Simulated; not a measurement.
Input

```
crystal:
  lattice:
    - [3.42980754, 0.0, 0.0]
    - [-1.71490377, 2.97030046, 0.0]
    - [0.0, 0.0, 3.71366549]
  atoms:
    - { symbol: Gd, position: [0.0, 0.0, 0.0], spin: 7.67 }
    - { symbol: B, position: [0.3333333333, 0.6666666667, 0.5] }
    - { symbol: B, position: [0.6666666667, 0.3333333333, 0.5] }
basis:
  ecutwfc: 420
kpoints:
  mp_grid: { grid: [12, 12, 8] }
hamiltonian:
  xc: pbesol
scf:
  occupations: { method: gaussian, width: 0.05 }
  lower_state_search: "off"
output:
  forces: true
  stress: true
  eigenvalues: true
  populations: true
  hubbard: { sites: [{ species: Gd, l: f }] }
  write_density: true
  write_potential: true
  elf: true
  volumetric_format: npy
magnetization:
  spin_polarized: true
relax:
  adjacent_minimum: "off"
  f_tol: 0.005
  max_steps: 80
  cell: { stress_tol: 0.05 }
```

Run with:

```sh
dft run input.yaml --threads 8 --pin off --max-ram 14336MiB --backend cpu --events-out ev --progress --plain --runs-dir out
```

Below, planes, directions and counts refer to the conventional cell (a = 3.27 Å, b = 3.27 Å, c = 3.90 Å, α = 90.00°, β = 90.00°, γ = 120.00°).

The fields are those of the run's last geometry, not of the input's.

Space group P6/mmm; a generated structure, not necessarily the stable one; built by placing these elements on a known structure type; spin-polarised.

These are results of DFT PBEsol, scalar-relativistic, plane waves, PAW, not measurements.

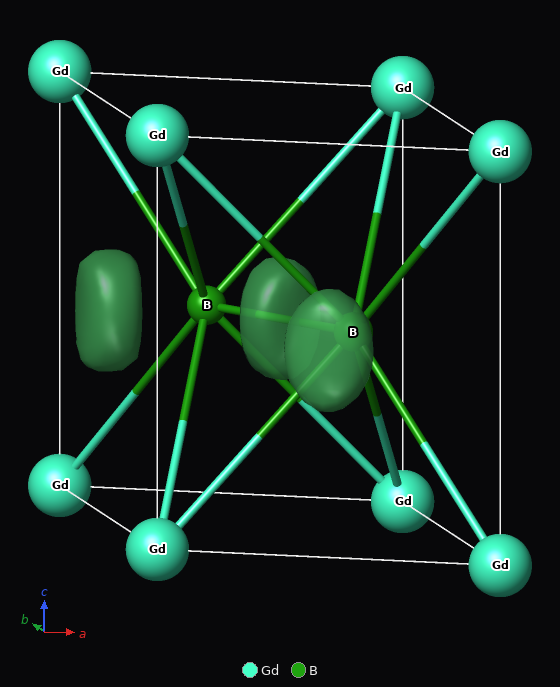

GdB$_{2}$. Isosurface of the electron localisation function at 0.8 (green), seen slightly off an axis. Only the valence region is drawn (cores and ρ < 0.01 e/Å³ removed). Sticks mark near contacts.

Identify the bonds, lone pairs and shells in this picture.

The ELF exceeds this value in three regions between bonded B–B atoms, counted in one cell of 3 atoms. Regions shared between cells count once. Along the contacts the grid gives the following. B–B (1.89 Å): the ELF peaks at about 0.90 between the atoms. Gd–B (2.71 Å): the ELF peaks at about 0.60 in the valence shell of B, 0.8 Å from its nucleus, and drops to about 0.15 between the two atoms.

Does the calculation make it a metal, or give it a gap?

It has no gap at the Fermi level at this level of theory.

The PBEsol cell relaxation behind this (3 atoms in its input) took 10 s (wall time) on 8 threads of Arm Neoverse V2, with a peak memory of 0.48 GiB. The host was shared, and the program was a development build.
